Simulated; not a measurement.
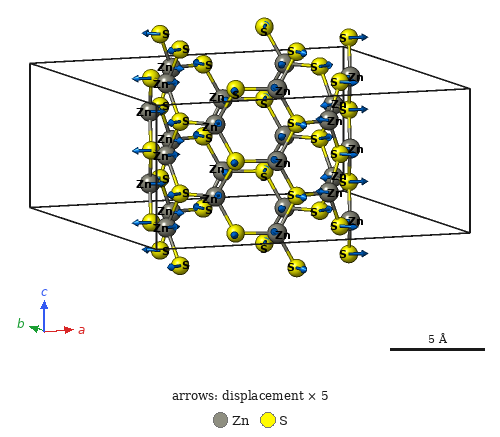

A relaxation of a wire of composition ZnS. The starting structure is drawn; blue arrows show the displacements (the part carried along by the change of the cell is left out), magnified 5 times.

A ball-and-stick model of the 2 repeat of the cell, with the vacuum cut short, seen slightly off an axis.

Case: (5,5) tube.

Level of theory: DFT PBE, scalar-relativistic, plane waves, PAW. Set-up: plane-wave cutoff 420 eV; k-point mesh 1 × 1 × 12; occupations gaussian; smearing width 0.05 eV; no spin polarisation; cell relaxed at fixed a, b, alpha, beta, gamma; force threshold 0.02 eV/Å; at most 45 steps.

**What did the optimiser do to the structure, and how much energy did it gain?**

After 4 accepted moves (5 points after the start) the energy has fallen by 1.107 eV per cell of the calculation. Largest force component: 0.52 eV/Å at the start, 0.0057 eV/Å at the end. At 1 point the geometry stayed and the basis and grid were re-selected for the new cell (energy shift of 2.4 meV per cell of the calculation at most each time). The largest moves relative to the structure's centre, 0.22 Å, are those of S atoms. Largest moves by element: S 0.22 Å, Zn 0.18 Å. Along the periodic axis the drawn cell goes c 7.772 → 7.652 Å (−1.5 %). Among the contacts that change: S–Zn 2.227 → 2.251 Å, S–Zn 2.243 → 2.262 Å. Bond angles that change, for instance: Zn–S–Zn 118.4° → 111.4°, S–Zn–S 120.1° → 115.5°, Zn–S–Zn 120.1° → 115.5°. The run took 3.7 min on 4 threads of Arm Neoverse V2, with other jobs on the host, peak memory 4.2 GiB.
